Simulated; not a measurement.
**Geometry relaxation, with input and output: PtSe₂ (part 2 of 2)**

PtSe₂ (Fm-3m, 3 atoms in the cell); DFT, PBE, PAW with the program's default frozen-core files, scalar-relativistic, no spin polarisation; cutoff 420 eV, 10×10×10 k-mesh, Fermi–Dirac smearing of 0.05 eV. The structure was built on a prototype by a generator; it need not be a known phase. It belongs to a series of runs on one base structure; here: cell and atoms relaxed from a first guess.

Geometry of the input (Å; fractional positions):
```
0.0000  2.8900  2.8900
2.8900  0.0000  2.8900
2.8900  2.8900  0.0000
Pt 0.0000  0.0000  0.0000
Se 0.2500  0.2500  0.2500
Se 0.7500  0.7500  0.7500
```

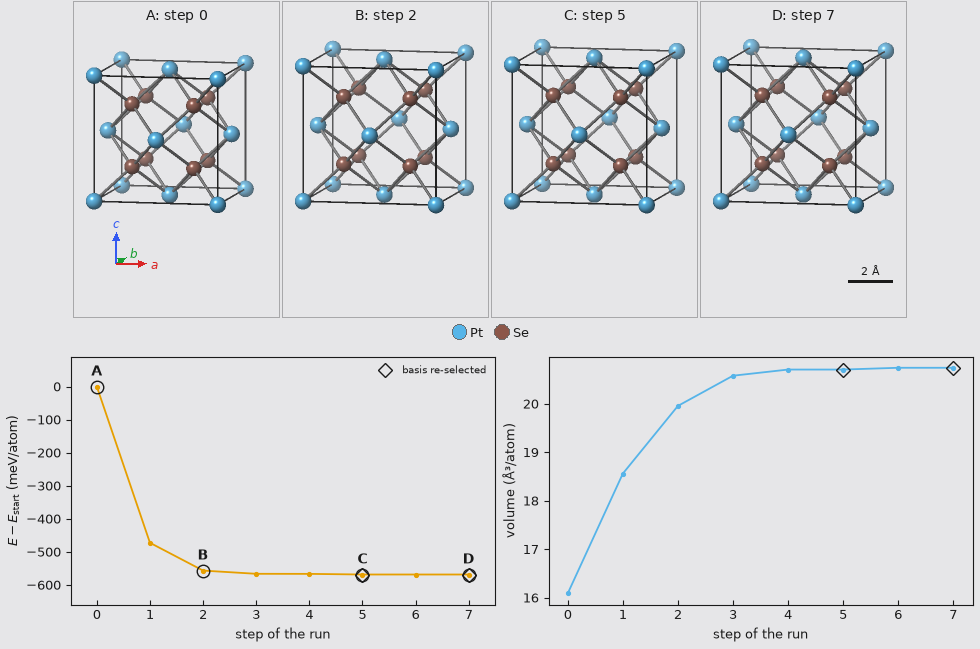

**Figure 1.** Frames of the relaxation (ball-and-stick view of the cell 4 times as large as that of the calculation, set on its symmetry axes, seen slightly off an axis) above the curves, on which the letters mark them (the first geometry is step 0 here and step 1 in the log).

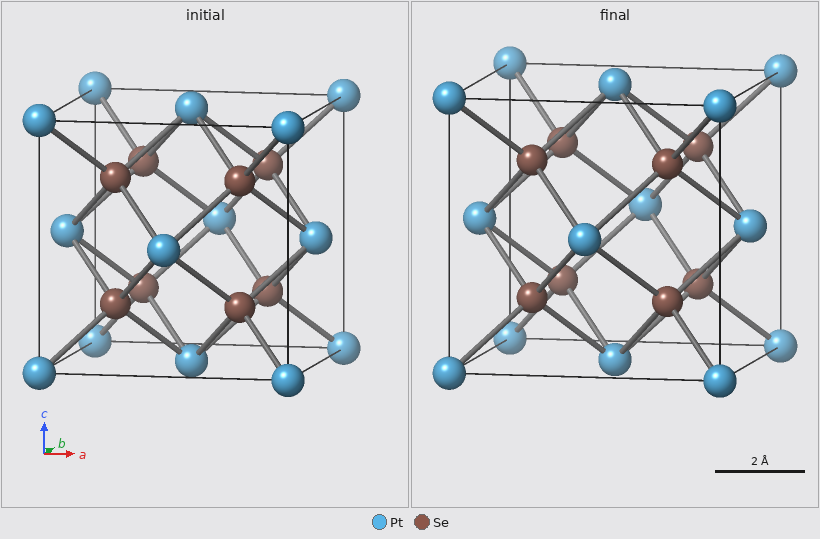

**Figure 2.** Before (left) and after (right) the relaxation, at one scale (ball-and-stick view of the cell 4 times as large as that of the calculation, set on its symmetry axes, seen slightly off an axis). The atoms keep their places relative to the cell (all moves are under 0.005 Å). The drawn cell changes as follows: a = b = c 5.780 → 6.290 Å (+8.8 %); the volume changes by +28.9 %. Among the contacts that change: Pt1–Se2 2.503 → 2.724 Å. The space group stays Fm-3m (No. 225). The energy falls by 568 meV per atom in 5 geometry steps. All forces vanish by symmetry, so only the cell relaxes. The pressure goes from 49.76 to 0.01 GPa. The energy change given includes the shifts at the re-selections in mid-walk, which come without any move. A last SCF at the same geometry on a re-selected plane-wave basis shifts the energy by next to nothing (0.0 meV per atom). (Atoms are counted from 1 in the order of the input.)

```
basis re-selected at this cell: Δ(F+E_penalty+E_count) = -1.060e-5 eV, ΔP = -0.000 GPa vs the last step (what re-selecting the basis moved, of the pressure what is left beyond the Pulay correction that the steps carried, after the strain that the cell walked since its last selection, with what the two solves' SCF thresholds leave and, on support functions, any second-order correction that the steps lacked; it is no measure of the basis error at this ecutwfc). This SCF's stress stands 9.87e-3 GPa from its target on what of the cell is left free (relax.cell.stress_tol is 5.00e-2 GPa) and its largest allowed force component is 4.93e-17 eV/Å (relax.f_tol is 5.00e-3 eV/Å): within both
SCF converged after 5 iterations
Free energy (F): -23460.908876 eV
Harris-Foulkes:  -23460.908876 eV  (|F-HF|=7.28e-12)
Internal energy: -23460.875387 eV  (E = F + TS)
E sigma→0 (E₀):  -23460.892132 eV
Entropy (-TS):   -0.033489 eV (-11.163 meV/atom)
Fermi energy:    13.399335 eV
--- Per-component energies (eV) ---
  E_band       = -967.002026
  E_kinetic    = 870.276958
  E_local      = -6528.899368  (includes V_loc(G=0)·N_el)
  E_nonlocal   = -987.403823
  E_hartree    = 3015.189145
  E_xc         = -468.507891
  E_vxc        = -496.924166  (∫ρ·V_xc dr)
  E_paw        = -13278.518110  (= ΣΔE_a)
  E_vpaw       = 145.571170  (= ΣTr[D̂ρ^β])
  E_aug_tail   = -0.001021  (compensation charges beyond the density's cutoff)
  E_ewald      = -6083.011278
  E_smearing   = -0.033489  (= −TS)
  E_closure    = -0.000000  (closes the sum)
  Σ components = -23460.908876   (vs F -23460.908876, Δ=0.00e0)
--- Forces (eV/Å), atoms counted from 1 ---
  atom   1  Pt    -0.00000000     0.00000000    -0.00000000
  atom   2  Se    -0.00000000    -0.00000000    -0.00000000
  atom   3  Se     0.00000000     0.00000000     0.00000000
  max |Σ_I F_I| component: 4.63e-18 eV/Å
--- Stress (GPa, compression-positive) ---
        0.009871      -0.000000       0.000000
       -0.000000       0.009871       0.000000
       -0.000000      -0.000000       0.009871
  P = ⅓ Tr σ = 0.0099 GPa (0.099 kbar)
--- Band table (eV; the first three rows and the last of 47) ---
  k-point 0: bands = ["-85.8682", "-40.0998", "-40.0998", "-40.0998", "-35.8406", "-35.8406", "-35.8361", "-35.8361", "-35.8361", "-35.8337", "-35.8337", "-35.8337", "-35.8299", "-35.8299", "-2.6864", "1.1250", "6.6575", "6.6575", "6.6575", "9.5319", "9.5319", "12.0658", "12.0658", "12.0658", "13.4490", "13.4490", "13.4490", "14.8960", "16.6547", "16.6547"]
  k-point 1: bands = ["-85.8682", "-40.0999", "-40.0998", "-40.0998", "-35.8404", "-35.8404", "-35.8362", "-35.8361", "-35.8361", "-35.8338", "-35.8338", "-35.8337", "-35.8302", "-35.8302", "-2.6035", "0.9761", "6.7150", "6.7150", "6.9041", "9.4648", "9.4648", "11.2754", "11.9254", "11.9254", "13.2072", "13.4116", "13.4116", "15.4082", "16.9558", "16.9558"]
  k-point 2: bands = ["-85.8682", "-40.1000", "-40.0998", "-40.0998", "-35.8396", "-35.8396", "-35.8363", "-35.8359", "-35.8359", "-35.8339", "-35.8339", "-35.8338", "-35.8310", "-35.8310", "-2.3630", "0.5995", "6.8741", "6.8741", "7.5467", "9.3222", "9.3222", "9.9696", "11.4886", "11.4886", "12.5796", "13.4123", "13.4123", "16.0660", "17.7298", "17.7298"]
  k-point 46: bands = ["-85.8682", "-40.1003", "-40.1002", "-40.1000", "-35.8388", "-35.8378", "-35.8365", "-35.8355", "-35.8351", "-35.8350", "-35.8347", "-35.8341", "-35.8328", "-35.8317", "-0.8936", "-0.6324", "5.6159", "6.6559", "8.2480", "8.5824", "8.8033", "9.7987", "10.3786", "11.3862", "12.4372", "13.4806", "15.0297", "15.9699", "18.7318", "20.6825"]
--- Relaxed structure (6 steps of the walk, 6 accepted, 2 SCFs on fresh bases) ---
  F+E_penalty+E_count = -23460.90887622 eV   max|allowed force component| = 4.934e-17 eV/Å   (the final SCF, on the basis selected at the relaxed cell)
  cell:  # Å, volume = 62.2286 Å³
    - [6.7513678836637185e-34, 3.1452373648798306, 3.1452373648798306]
    - [3.1452373648798306, 7.324597357210351e-34, 3.1452373648798306]
    - [3.1452373648798306, 3.1452373648798306, -9.553822561679236e-35]
  atoms:
    - { symbol: Pt, position: [-1.4381225464843408e-34, 3.583158106566374e-34, -1.564233051365107e-34] }
    - { symbol: Se, position: [0.25, 0.25, 0.25] }
    - { symbol: Se, position: [0.75, 0.75, 0.75] }
```

## File v_z.tsv
```
# z_ang	v_es[eV]	v_tot[eV]
# format = dft-planar-average/11
# xc	pbe
# density_cutoff_ev	1680
# datasets	Pt=:simpson_from_first_knot:soft	Se=:simpson_from_first_knot:soft
# lattice	0.000000000	3.145237365	3.145237365
# lattice	3.145237365	0.000000000	3.145237365
# lattice	3.145237365	3.145237365	-0.000000000
# sites	3
# site	78	0.000000000	-0.000000000	0.000000000
# site	34	1.572618682	1.572618682	1.572618682
# site	34	4.717856047	4.717856047	4.717856047
0.000000	1.770028e0	-1.130941e1
0.148268	1.832220e0	-1.120179e1
0.296536	2.185875e0	-1.070441e1
0.444804	3.041258e0	-9.618777e0
0.593072	4.349015e0	-8.012944e0
0.741340	5.914538e0	-6.087091e0
0.889607	7.503545e0	-4.084343e0
1.037875	8.873422e0	-2.255912e0
1.186143	9.857606e0	-7.853027e-1
1.334411	1.048981e1	3.368866e-1
1.482679	1.093580e1	1.227655e0
1.630947	1.130225e1	1.987467e0
1.779215	1.166720e1	2.725201e0
1.927483	1.210863e1	3.463212e0
2.075751	1.258094e1	4.110270e0
2.224019	1.280346e1	4.392547e0
2.372287	1.258094e1	4.110270e0
2.520554	1.210863e1	3.463212e0
2.668822	1.166720e1	2.725201e0
2.817090	1.130225e1	1.987467e0
2.965358	1.093580e1	1.227655e0
3.113626	1.048981e1	3.368866e-1
3.261894	9.857606e0	-7.853027e-1
3.410162	8.873422e0	-2.255912e0
3.558430	7.503545e0	-4.084343e0
3.706698	5.914538e0	-6.087091e0
3.854966	4.349015e0	-8.012944e0
4.003234	3.041258e0	-9.618777e0
4.151502	2.185875e0	-1.070441e1
4.299769	1.832220e0	-1.120179e1
```

## Trajectory as extended XYZ (Å, eV, eV/Å), 8 frames, from step=1 to step=8
```
3
Lattice="0.0000 2.8900 2.8900 2.8900 0.0000 2.8900 2.8900 2.8900 0.0000" Properties=species:S:1:pos:R:3:forces:R:3 step=1 energy=-23459.20337 pressure_GPa=49.76
Pt    0.0000    0.0000    0.0000    0.0000   0.0000   0.0000
Se    1.4450    1.4450    1.4450    0.0000   0.0000   0.0000
Se    4.3350    4.3350    4.3350    0.0000   0.0000   0.0000
3
Lattice="0.0000 3.0309 3.0309 3.0309 0.0000 3.0309 3.0309 3.0309 0.0000" Properties=species:S:1:pos:R:3:forces:R:3 step=2 energy=-23460.62101 pressure_GPa=15.60
Pt    0.0000    0.0000    0.0000    0.0000   0.0000   0.0000
Se    1.5154    1.5154    1.5154    0.0000   0.0000   0.0000
Se    4.5463    4.5463    4.5463    0.0000   0.0000   0.0000
3
Lattice="0.0000 3.1050 3.1050 3.1050 0.0000 3.1050 3.1050 3.1050 0.0000" Properties=species:S:1:pos:R:3:forces:R:3 step=3 energy=-23460.87324 pressure_GPa=4.48
Pt    0.0000    0.0000    0.0000    0.0000   0.0000   0.0000
Se    1.5525    1.5525    1.5525    0.0000   0.0000   0.0000
Se    4.6575    4.6575    4.6575    0.0000   0.0000   0.0000
3
Lattice="0.0000 3.1369 3.1369 3.1369 0.0000 3.1369 3.1369 3.1369 0.0000" Properties=species:S:1:pos:R:3:forces:R:3 step=4 energy=-23460.90243 pressure_GPa=0.70
Pt    0.0000    0.0000    0.0000    0.0000   0.0000   0.0000
Se    1.5685    1.5685    1.5685    0.0000   0.0000   0.0000
Se    4.7054    4.7054    4.7054    0.0000   0.0000   0.0000
3
Lattice="0.0000 3.1434 3.1434 3.1434 0.0000 3.1434 3.1434 3.1434 0.0000" Properties=species:S:1:pos:R:3:forces:R:3 step=5 energy=-23460.90318 pressure_GPa=-0.00
Pt    0.0000    0.0000    0.0000    0.0000   0.0000   0.0000
Se    1.5717    1.5717    1.5717    0.0000   0.0000   0.0000
Se    4.7151    4.7151    4.7151    0.0000   0.0000   0.0000
3
Lattice="0.0000 3.1434 3.1434 3.1434 0.0000 3.1434 3.1434 3.1434 0.0000" Properties=species:S:1:pos:R:3:forces:R:3 step=6 energy=-23460.90881 pressure_GPa=0.20
Pt    0.0000    0.0000    0.0000    0.0000   0.0000   0.0000
Se    1.5717    1.5717    1.5717    0.0000   0.0000   0.0000
Se    4.7151    4.7151    4.7151    0.0000   0.0000   0.0000
3
Lattice="0.0000 3.1452 3.1452 3.1452 0.0000 3.1452 3.1452 3.1452 0.0000" Properties=species:S:1:pos:R:3:forces:R:3 step=7 energy=-23460.90887 pressure_GPa=0.01
Pt    0.0000    0.0000    0.0000    0.0000   0.0000   0.0000
Se    1.5726    1.5726    1.5726    0.0000   0.0000   0.0000
Se    4.7179    4.7179    4.7179    0.0000   0.0000   0.0000
3
Lattice="0.0000 3.1452 3.1452 3.1452 0.0000 3.1452 3.1452 3.1452 0.0000" Properties=species:S:1:pos:R:3:forces:R:3 step=8 energy=-23460.90888 pressure_GPa=0.01
Pt    0.0000    0.0000    0.0000    0.0000   0.0000   0.0000
Se    1.5726    1.5726    1.5726    0.0000   0.0000   0.0000
Se    4.7179    4.7179    4.7179    0.0000   0.0000   0.0000
```

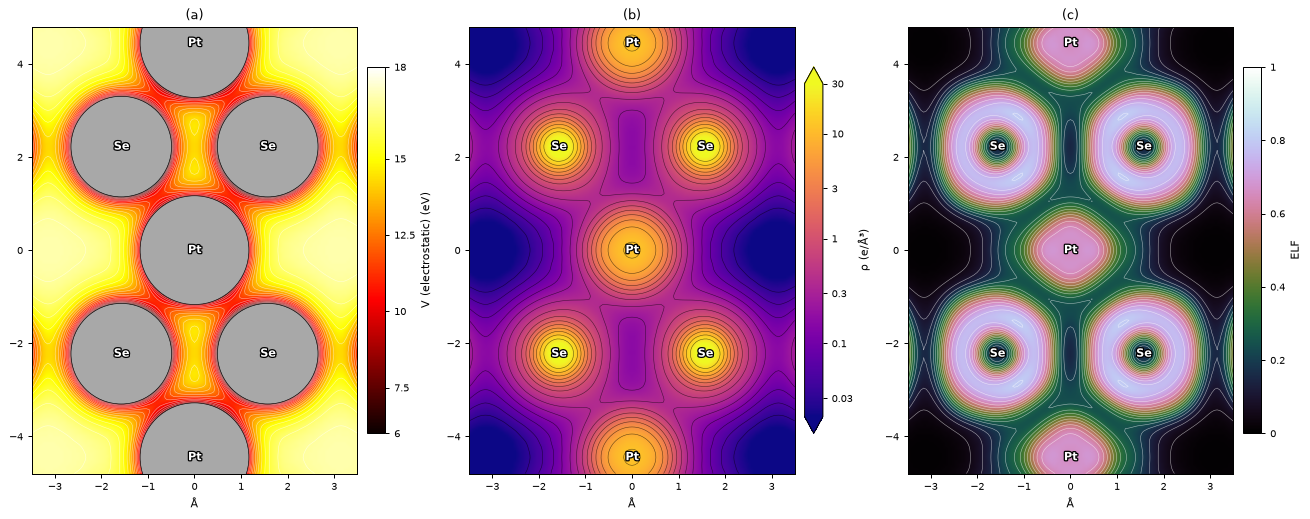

**Figure 3.** (a) electrostatic potential energy of an electron; (b) valence electron density; (c) electron localisation function on the (110) plane of the conventional cell. Grey discs, where drawn, cover atomic cores. The section cuts through Pt and Se sites. Pt–Se (2.72 Å): ρ is about 0.38 e/Å³ halfway; the ELF peaks at about 0.80 in the valence shell of Se, 0.8 Å from its nucleus, and drops to about 0.25 between the two atoms. Away from the nuclei the density in this plane falls to 0.01 e/Å³ at its lowest. The strong features right at Pt lie inside the PAW spheres (semicore, d or f shells) and say nothing about bonding. Outside the cores the potential energy rises away from the atoms and is highest about 2.7 Å from the nearest atoms; outside the discs it spans about 10 eV, and its zero is arbitrary. The plotted fields are those of the smooth pseudo-waves, so they aren't physical inside the PAW spheres.

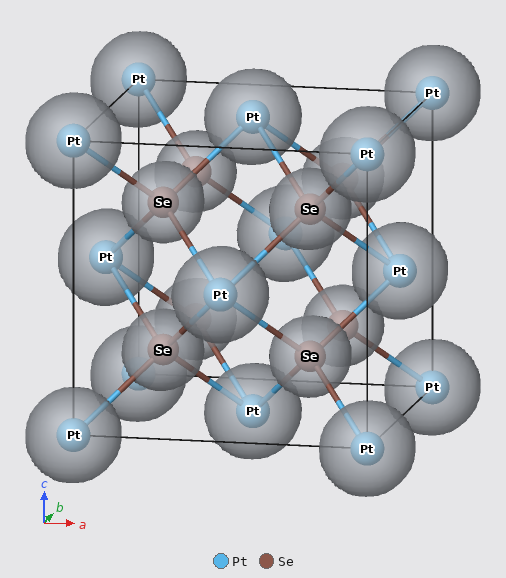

**Figure 4.** Isosurface of the valence electron density at 0.8 e/Å³ (grey), seen slightly off an axis. Sticks mark near contacts. The outline is the cell set on symmetry axes. At this value the density breaks into separate islands; it holds about 75 % of the electrons treated as valence (semicore included). It is pinched off along the Pt–Se (2.72 Å) contacts. On the grid the lowest density along these lines, outside the cores, is 0.38 e/Å³ (Pt–Se, 2.72 Å).

The run behind this (3 atoms in its input) took 27 s on one thread of Arm Neoverse V2, with a peak memory of 0.38 GiB. Launch command: `dft run input.yaml --threads 1 --pin off --max-ram 4096MiB --backend cpu --events-out ev --progress --plain --runs-dir out`. The host was shared with other jobs. The program was a development build.
